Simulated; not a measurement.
System: PrO, space group Fm-3m (No. 225) (one of a set of cubic test structures, which need not be the stable phase).

Method: equation of state of a cubic crystal from periodic Kohn-Sham density functional theory without spin, third-order Birch-Murnaghan fit to the free energies; pressure corrected for the finite basis (development build). Level: PBE.

structure type rock salt; atoms in cell 2; space group number 225; lattice centring face-centred primitive; k mesh 19×19×19; occupation method Fermi–Dirac; occupation width 0.06123 eV; wave cutoff 700 eV; datasets hard PAW; density tolerance 1e−09 eV; bands 24; density cutoff ratio 4; search for lower states default.

What does the calculation give for the energy above the lowest point and pressure against volume? The volume takes the values 14.14, 14.44, 14.74, 15.04, 15.34, 15.64, 15.94 Å³/atom.

A third-order Birch–Murnaghan fit gives V0 = 15.04 Å³/atom, B0 = 144 GPa and B′ = 4.7. The energy above the lowest point is 27.2 meV/atom at volume 14.14 Å³/atom and 21.9 meV/atom at 15.94 Å³/atom; the lowest computed point is at volume 15.04 Å³/atom (0.0 meV/atom), in a single well. The pressure falls from 10.3 GPa at volume 14.14 Å³/atom to −7.3 GPa at 15.94 Å³/atom, and changes sign near 15.04 Å³/atom.

| volume (Å³/atom) | energy above the lowest point (meV/atom) | pressure (GPa) |
| --- | --- | --- |
| 14.14 | 27.2 | 10.3 |
| 14.44 | 11.6 | 6.4 |
| 14.74 | 2.8 | 3.0 |
| 15.04 | 0.0 | 0.0 |
| 15.34 | 2.6 | −2.7 |
| 15.64 | 10.1 | −5.2 |
| 15.94 | 21.9 | −7.3 |

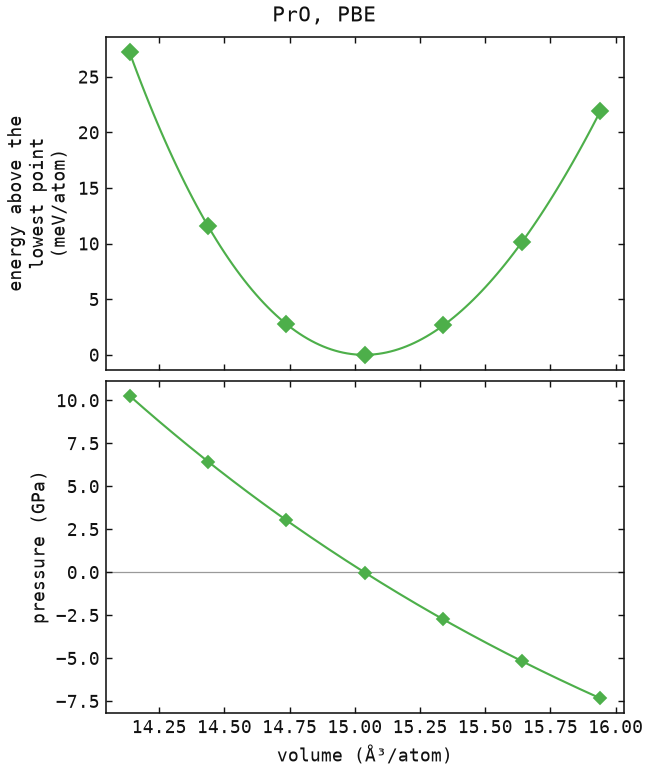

Limits of the calculation: modest k-mesh, values are not fully converged in k; open f shell treated without spin.
